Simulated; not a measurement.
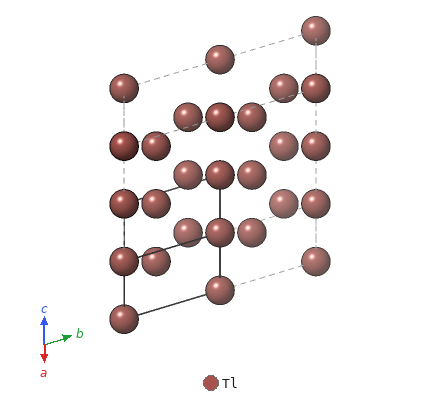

Tl (P6/mmm, No. 191): the end point of a relaxation with the program, DFT, BLYP, plane waves (420 eV) with PAW, scalar-relativistic; the starting structure was generated, so it need not be a known form of this composition.

```cif
data_structure
_symmetry_space_group_name_H-M 'P6/mmm'
_symmetry_Int_Tables_number 191
_cell_length_a 5.8851
_cell_length_b 5.8851
_cell_length_c 3.5922
_cell_angle_alpha 90.000
_cell_angle_beta 90.000
_cell_angle_gamma 120.000
_cell_volume 107.75
loop_
_atom_site_label
_atom_site_type_symbol
_atom_site_symmetry_multiplicity
_atom_site_Wyckoff_symbol
_atom_site_fract_x
_atom_site_fract_y
_atom_site_fract_z
_atom_site_occupancy
Tl1 Tl 1 a 0.00000 0.00000 0.00000 1
Tl2 Tl 2 d 0.33333 0.66667 0.50000 1
```

**What will an iDPC-like image along [101] show? Simulated as the projected potential of neutral atoms (B = 0.3 Å²) blurred by a 0.71 Å probe, the thin-sample limit of integrated differential phase contrast. The display is stretched by a gamma of 0.8; percentages refer to the linear signal.**

The columns repeat on a centred rectangular net of 3.07 × 10.19 Å (plane group c2mm). All columns are alike (Tl). The shortest distance between visible columns is 1.70 Å in projection. Along the beam the structure repeats every 6.89 Å (by the cell; the image doesn't show it).

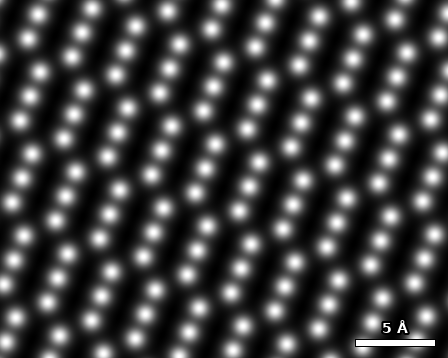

The simulated image.

Timing: the BLYP relaxation behind this (3 atoms in its input) took 14 s of wall time on 2 threads of Arm Neoverse V1. The host was shared, so the time is rough. The program was a development build.
